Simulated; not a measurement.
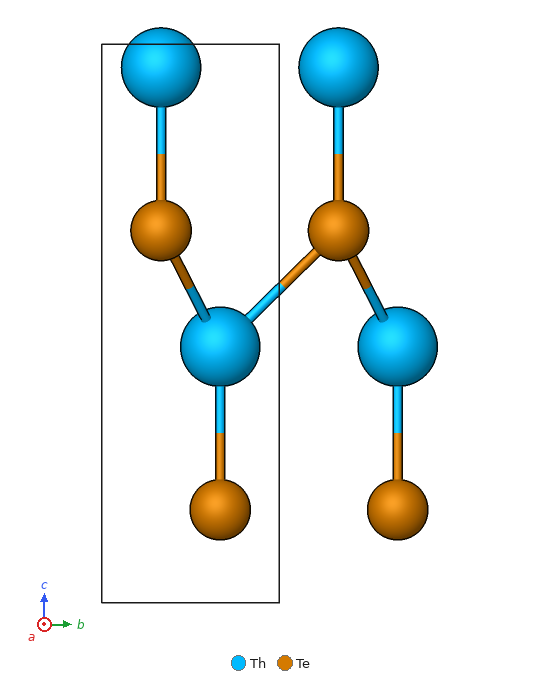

The picture looks along a close-packed row of the hexagonal mesh; c points upwards. Every atom sits on one of the three columns of the mesh; call them A, B, C in the order in which they first turn up. The sequence starts with the first layer at or above the cell's origin.

System ThTe; source of the atomic positions: the input geometry of an electronic-structure calculation (not necessarily at equilibrium); the starting structure was generated, so it need not be a known form of this composition.

List the layers of one repeat.

Te(A) – Th(A) – Te(B) – Th(B) (four layers in 10.46 Å).

How are the Te layers alone stacked?

Te layers alone: AB, the hexagonal type.

Which positions between or in the Te layers do the other atoms fill?

Th: two tetrahedral sites (per hexagonal cell).

What short polytype symbol fits?

Polytype symbol 2H, the symbol of a tetrahedral polytype (number of double layers in the repeat and lattice).

Time and hardware: the LDA single point behind this (4 atoms in its input) took 59 s of wall time on 4 threads of Arm Neoverse N1, with a peak memory of 0.85 GiB. The host was shared, so the time is rough. The program was a development build.
